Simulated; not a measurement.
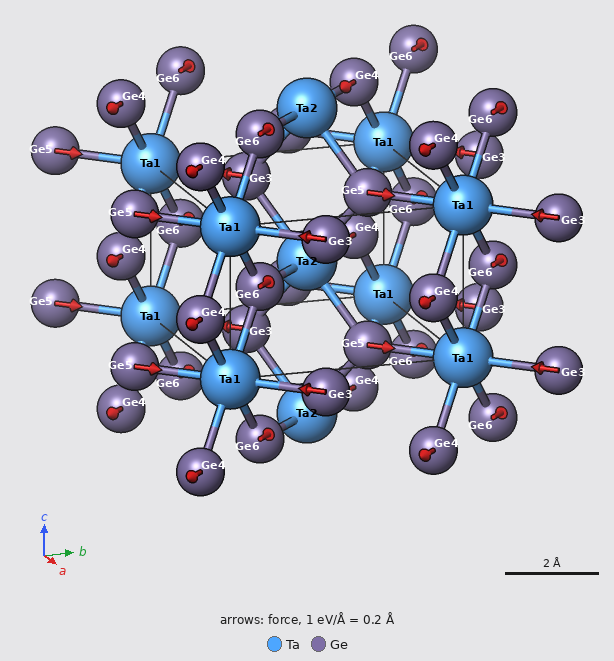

Starting geometry of a crystal of TaGe₂ (built on the rutile_136 type) (coarse preliminary run) with the computed forces as red arrows. A ball-and-stick model of the cell of the calculation, seen slightly off an axis.

Case: rutile type (P4_2/mnm, No. 136).

Computed with DFT PBE, scalar-relativistic, plane waves, PAW.

The input:
```yaml
crystal:
  lattice:
    - [5.3346271495, 0.0, 0.0]
    - [0.0, 5.3346271495, 0.0]
    - [0.0, 0.0, 3.4360386886]
  atoms:
    - { symbol: Ta, position: [0.0, 0.0, 0.0] }
    - { symbol: Ta, position: [0.5, 0.5, 0.5] }
    - { symbol: Ge, position: [0.306, 0.306, 0.0] }
    - { symbol: Ge, position: [0.194, 0.806, 0.5] }
    - { symbol: Ge, position: [0.694, 0.694, 0.0] }
    - { symbol: Ge, position: [0.806, 0.194, 0.5] }
basis:
  ecutwfc: 420
kpoints:
  mp_grid: { grid: [4, 4, 6] }
hamiltonian:
  xc: pbe
scf:
  occupations: { method: gaussian, width: 0.1 }
  lower_state_search: "off"
output:
  forces: true
  stress: true
  eigenvalues: true
relax:
  adjacent_minimum: "off"
  f_tol: 0.04
  max_steps: 70
  cell: { stress_tol: 0.4 }
```

Command:
```bash
dft run input.yaml --threads 1 --pin off --max-ram 2560MiB --backend cpu --events-out ev --progress --plain --runs-dir out
```

### Is this structure relaxed? If not, where do the atoms go?

It isn't relaxed: the largest force vector, on Ge atoms, is 3.42 eV/Å. The atoms end up moving mostly along the starting forces (cosine between the two patterns 1.00). The largest moves relative to the cell, 0.38 Å, are those of Ge3, Ge4, Ge5 and Ge6. Ge5 goes along [1 1 0]. Ta stays in place. The drawn cell changes as follows: a = b 5.335 → 6.949 Å (+30.3 %), c 3.436 → 2.840 Å (−17.4 %); the volume changes by +40.2 %. Among the contacts that change: Ta1–Ta1 3.436 → 2.840 Å, Ta1–Ge4 2.257 → 2.695 Å, Ta1–Ge3 2.309 → 2.622 Å. Among the angles between lasting bonds that change: Ge4–Ta1–Ge6 80.9° → 116.4°, Ge4–Ta1–Ge4 99.1° → 63.6°, Ta2–Ge3–Ta2 99.1° → 63.6°. The space group stays P4_2/mnm (No. 136). The energy falls by 1841 meV per atom in 14 accepted moves (16 points after the start). Largest force component: 2.4 eV/Å at the start, 0.02 eV/Å at the end. Pressure: 73.96 GPa at the start and 0.02 GPa at the end. The SCF was repeated twice at an unchanged geometry on a basis and grid sized afresh for the cell, which shifted the energy by 114 meV per atom at most.

Time and hardware: the PBE cell relaxation behind this (6 atoms in its input) needed 2.8 min of wall time on one thread of Arm Neoverse V1, with a peak memory of 0.46 GiB. The host was shared, so the time is rough. The program was a development build.
